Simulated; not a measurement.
# Two runs on NbSi

System: NbSi (2 atoms in the cell).
Method of run 1: Kohn-Sham DFT of a periodic cell, PBE0, built-in PAW, no spin polarisation.

The structure was built on a prototype by a generator; it need not be a known phase. Text and figures count atoms from 1; the logs count them from 0 in places.

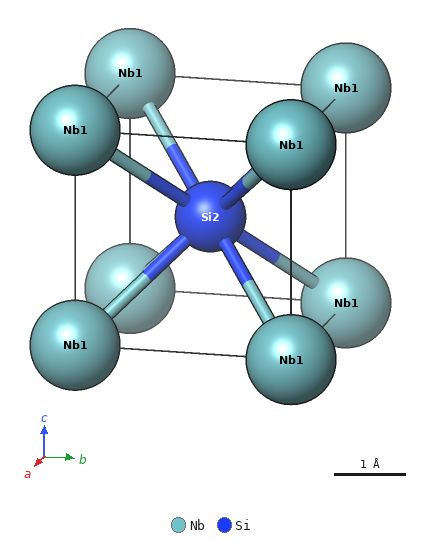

Figure 1. The starting structure (ball-and-stick view of the cell of the calculation, seen slightly off an axis; atoms are numbered from 1 in the order of the input). An atom can appear more than once, as a periodic image. Near neighbours in the periodic cell (some may lie outside the picture): Nb has 8 Si at 2.73 Å; Si has 8 Nb at 2.73 Å.

## The input, run 1
```yaml
crystal:
  lattice:
    - [3.15644, 0.0, 0.0]
    - [0.0, 3.15644, 0.0]
    - [0.0, 0.0, 3.15644]
  atoms:
    - { symbol: Nb, position: [0.0, 0.0, 0.0] }
    - { symbol: Si, position: [0.5, 0.5, 0.5] }
hamiltonian:
  xc: pbe0
  pseudopotentials: { kind: paw }
kpoints:
  mp_grid: { grid: [4, 4, 4] }
scf:
  occupations: { method: fermi_dirac, width: 0.05 }
output:
  forces: true
  stress: true
  eigenvalues: true
relax:
  f_tol: 0.01
  max_steps: 40
  cell: { stress_tol: 0.05 }
```

Hardware: 1 × NVIDIA H100 80GB HBM3, 2 threads of AMD EPYC (Zen 3), 144 GiB of memory available, shared host.

## Output, shortened to warnings, some set-up lines, iterations and results (run 1)
```
Basis set: ecut = 420 eV, 619 PW (Γ), exchange–correlation on 48×48×48 points (8 copies of the dense FFT grid, shifted against one another)
Symmetry: 48 space group operations
k-points: 10 of 64
Initial density: superposition of atomic densities (neutral atoms: chi_scale 0, normalization atom), corrected by the library's trained network
[...]
SCF iter   1: F=—  HF=-5188.258364 eV  |F-HF|=—  |Δ(HF+E_count)|=         —  Δρ=4.07e-3  dr2=4.02e-3  ethr=1.77e-3  ⟨swp⟩=5.4  Hψ=518  notcnv=0
SCF iter   2: F=—  HF=-5188.258223 eV  |F-HF|=—  |Δ(HF+E_count)|=   1.41e-4  Δρ=1.94e-3  dr2=7.48e-4  ethr=2.36e-5  ⟨swp⟩=3.2  Hψ=288  notcnv=0
SCF iter   3: F=—  HF=-5188.258330 eV  |F-HF|=—  |Δ(HF+E_count)|=   1.07e-4  Δρ=2.06e-4  dr2=5.03e-6  ethr=3.04e-8  ⟨swp⟩=3.9  Hψ=536  notcnv=0
SCF iter   4: F=—  HF=-5188.258334 eV  |F-HF|=—  |Δ(HF+E_count)|=   3.61e-6  Δρ=2.23e-5  dr2=1.73e-7  ethr=2.96e-8  ⟨swp⟩=2.1  Hψ=221  notcnv=0
SCF iter   5: F=—  HF=-5188.258333 eV  |F-HF|=—  |Δ(HF+E_count)|=   1.07e-8  Δρ=6.36e-6  dr2=4.34e-9  ethr=1.02e-9  ⟨swp⟩=3.7  Hψ=265  notcnv=0
[... 75 lines ...]
SCF 12 converged in 4 iterations: F = -5190.381631 eV  dr2 = 4.59e-12
SCF iter   1: F=—  HF=-5190.381631 eV  |F-HF|=—  |Δ(HF+E_count)|=         —  Δρ=1.25e-7  dr2=3.68e-12  ethr=1.18e-12  ⟨swp⟩=13.1  Hψ=649  notcnv=0
SCF iter   2: F=-5190.381631 eV  HF=-5190.381631 eV  |F-HF|=0.00e0  |Δ(HF+E_count)|=    0.00e0  Δρ=2.81e-8  dr2=1.06e-13  ethr=1.00e-12  ⟨swp⟩=2.0  Hψ=216  notcnv=0
SCF 13 converged in 2 iterations: F = -5190.381631 eV  dr2 = 1.06e-13
relax step   4: F+E_penalty+E_count = -5190.38163106 eV  Δ(F+E_penalty+E_count) = +2.111e-5 eV  max|allowed force component| = 4.524e-25 eV/Å  Δτ_max = 0.0000 Å  P = -0.020 …
basis re-selected at this cell: Δ(F+E_penalty+E_count) = +2.111e-5 eV, ΔP = -0.002 GPa vs the last step (what re-selecting the basis moved, of the pressure what is left beyond the Pulay correction that the steps carried, after the strain that the cell walked since its last selection, with what the …
hybrid SCF converged: 2 outer / 6 inner (+0 warm-up), last move |dexx| = 3.41e-13 eV, tail = 2.44e-13 eV
Stability not checked: this state was not tested for a lower state beside it, because the functional holds exact exchange (a hybrid, or Hartree-Fock), whose exchange loop this test does not read (fock_operator; see scf.lower_state_search)
Free energy (F): -5190.381631 eV
Frozen-core exchange: fock
Harris-Foulkes:  -5190.381631 eV  (|F-HF|=0.00e0)
Internal energy: -5190.368524 eV  (E = F + TS)
E sigma→0 (E₀):  -5190.375078 eV
Entropy (-TS):   -0.013107 eV (-6.553 meV/atom)
Fermi energy:    15.266500 eV
--- Per-component energies (eV) ---
  E_band       = -101.384128
  E_kinetic    = 436.580393
  E_local      = -841.613994  (includes V_loc(G=0)·N_el)
  E_nonlocal   = 143.759894
  E_hartree    = 281.667977
  E_xc         = -179.635689
  E_vxc        = -202.424913  (∫ρ·V_xc dr)
  E_exx        = -48.609594  (= α·E_x^exact, valence–valence)
  E_paw        = -3591.284895  (= ΣΔE_a)
  E_vpaw       = -103.802285  (= ΣTr[D̂ρ^β])
  E_aug_tail   = 0.000012  (compensation charges beyond the density's cutoff)
  E_ewald      = -1390.768310
  E_core_change = -0.464319  (= ΣΔE_core)
  E_smearing   = -0.013107  (= −TS)
  E_closure    = 0.000000  (closes the sum)
  Σ components = -5190.381631   (vs F -5190.381631, Δ=-9.09e-13)
--- Forces (eV/Å), atoms counted from 1 ---
  atom   1  Nb     0.00000000     0.00000000    -0.00000000
  atom   2  Si    -0.00000000    -0.00000000     0.00000000
  max |Σ_I F_I| component: 8.87e-25 eV/Å
--- Stress (GPa, compression-positive) ---
       -0.020102       0.000000       0.000000
        0.000000      -0.020102      -0.000000
        0.000000      -0.000000      -0.020102
  P = ⅓ Tr σ = -0.0201 GPa (-0.201 kbar)
--- Relaxed structure (3 steps of the walk, 2 accepted, 1 SCFs on fresh bases) ---
  F+E_penalty+E_count = -5190.38163106 eV   max|allowed force component| = 4.524e-25 eV/Å   (the final SCF, on the basis selected at the relaxed cell)
  cell:  # Å, volume = 31.2290 Å³
[...]
```

Run 2 used a changed input.

## The two runs side by side

```tsv
quantity	run 1	run 2
outcome	converged	converged
free energy per atom (eV)	−2595.1908	−2569.7782
energy per atom, smearing taken to zero (eV)	−2595.1875	−2569.7749
gap on the mesh (eV)	0.00	0.00
pressure (GPa)	−0.02	−0.01
volume per atom (Å³)	15.61	15.35
largest force (eV/Å)	0.000	0.000
irreducible k-points	10	10
wall time (shared host)	30 s	21 s
```

What was changed in the input?

The change (lines with − go, lines with + come):
```diff
-  xc: pbe0
+  xc: { exchange: pbesol, correlation: pbesol, exx: { coeff: 0.25 } }
```

The total energies belong to different methods, so their difference says nothing on which is more stable or more accurate. The volume per atom goes from 15.61 to 15.35 Å³.

## Output, shortened to warnings, some set-up lines, iterations and results (run 2)
```
Basis set: ecut = 420 eV, 619 PW (Γ), exchange–correlation on 48×48×48 points (8 copies of the dense FFT grid, shifted against one another)
Symmetry: 48 space group operations
k-points: 10 of 64
Initial density: superposition of atomic densities (neutral atoms: chi_scale 0, normalization atom), corrected by the library's trained network
[...]
SCF iter   1: F=—  HF=-5117.234608 eV  |F-HF|=—  |Δ(HF+E_count)|=         —  Δρ=4.35e-3  dr2=4.47e-3  ethr=1.77e-3  ⟨swp⟩=5.4  Hψ=518  notcnv=0
SCF iter   2: F=—  HF=-5117.234744 eV  |F-HF|=—  |Δ(HF+E_count)|=   1.36e-4  Δρ=2.85e-3  dr2=2.62e-3  ethr=2.63e-5  ⟨swp⟩=3.1  Hψ=262  notcnv=0  defer=1
SCF iter   3: F=—  HF=-5117.234405 eV  |F-HF|=—  |Δ(HF+E_count)|=   3.39e-4  Δρ=4.53e-4  dr2=3.92e-5  ethr=2.20e-7  ⟨swp⟩=3.4  Hψ=513  notcnv=0
SCF iter   4: F=—  HF=-5117.234399 eV  |F-HF|=—  |Δ(HF+E_count)|=   6.47e-6  Δρ=9.90e-5  dr2=7.96e-7  ethr=2.20e-7  ⟨swp⟩=3.0  Hψ=244  notcnv=0
SCF iter   5: F=—  HF=-5117.234399 eV  |F-HF|=—  |Δ(HF+E_count)|=   4.03e-7  Δρ=1.33e-5  dr2=5.66e-8  ethr=4.68e-9  ⟨swp⟩=3.2  Hψ=270  notcnv=0
[... 98 lines ...]
SCF 14 converged in 6 iterations: F = -5139.556325 eV  dr2 = 1.21e-12
SCF iter   1: F=—  HF=-5139.556325 eV  |F-HF|=—  |Δ(HF+E_count)|=         —  Δρ=1.09e-7  dr2=1.76e-12  ethr=1.18e-12  ⟨swp⟩=12.2  Hψ=618  notcnv=1
SCF iter   2: F=-5139.556325 eV  HF=-5139.556325 eV  |F-HF|=0.00e0  |Δ(HF+E_count)|=  9.09e-13  Δρ=5.03e-8  dr2=2.73e-13  ethr=1.00e-12  ⟨swp⟩=2.0  Hψ=216  notcnv=0
SCF 15 converged in 2 iterations: F = -5139.556325 eV  dr2 = 2.73e-13
relax step   5: F+E_penalty+E_count = -5139.55632472 eV  Δ(F+E_penalty+E_count) = +1.070e-4 eV  max|allowed force component| = 6.570e-26 eV/Å  Δτ_max = 0.0000 Å  P = -0.007 …
basis re-selected at this cell: Δ(F+E_penalty+E_count) = +1.070e-4 eV, ΔP = -0.006 GPa vs the last step (what re-selecting the basis moved, of the pressure what is left beyond the Pulay correction that the steps carried, after the strain that the cell walked since its last selection, with what the …
hybrid SCF converged: 2 outer / 8 inner (+0 warm-up), last move |dexx| = 5.26e-13 eV, tail = 6.18e-13 eV
Stability not checked: this state was not tested for a lower state beside it, because the functional holds exact exchange (a hybrid, or Hartree-Fock), whose exchange loop this test does not read (fock_operator; see scf.lower_state_search)
Free energy (F): -5139.556325 eV
Frozen-core exchange: fock
Harris-Foulkes:  -5139.556325 eV  (|F-HF|=0.00e0)
Internal energy: -5139.543210 eV  (E = F + TS)
E sigma→0 (E₀):  -5139.549767 eV
Entropy (-TS):   -0.013115 eV (-6.557 meV/atom)
Fermi energy:    15.477642 eV
--- Per-component energies (eV) ---
  E_band       = -97.301333
  E_kinetic    = 437.667341
  E_local      = -833.987620  (includes V_loc(G=0)·N_el)
  E_nonlocal   = 146.038343
  E_hartree    = 279.014750
  E_xc         = -179.081269
  E_vxc        = -202.661029  (∫ρ·V_xc dr)
  E_exx        = -48.700729  (= α·E_x^exact, valence–valence)
  E_paw        = -3541.422332  (= ΣΔE_a)
  E_vpaw       = -104.986423  (= ΣTr[D̂ρ^β])
  E_aug_tail   = 0.000018  (compensation charges beyond the density's cutoff)
  E_ewald      = -1398.772710
  E_core_change = -0.299002  (= ΣΔE_core)
  E_smearing   = -0.013115  (= −TS)
  E_closure    = 0.000000  (closes the sum)
  Σ components = -5139.556325   (vs F -5139.556325, Δ=0.00e0)
--- Forces (eV/Å), atoms counted from 1 ---
  atom   1  Nb     0.00000000    -0.00000000    -0.00000000
  atom   2  Si     0.00000000    -0.00000000    -0.00000000
  max |Σ_I F_I| component: 3.23e-25 eV/Å
--- Stress (GPa, compression-positive) ---
       -0.007416      -0.000000       0.000000
       -0.000000      -0.007416       0.000000
        0.000000       0.000000      -0.007416
  P = ⅓ Tr σ = -0.0074 GPa (-0.074 kbar)
--- Relaxed structure (4 steps of the walk, 3 accepted, 1 SCFs on fresh bases) ---
  F+E_penalty+E_count = -5139.55632472 eV   max|allowed force component| = 6.570e-26 eV/Å   (the final SCF, on the basis selected at the relaxed cell)
  cell:  # Å, volume = 30.6959 Å³
[...]
```

For both runs: The k-point mesh may be coarse for a cell of this size, so the results may not be converged.
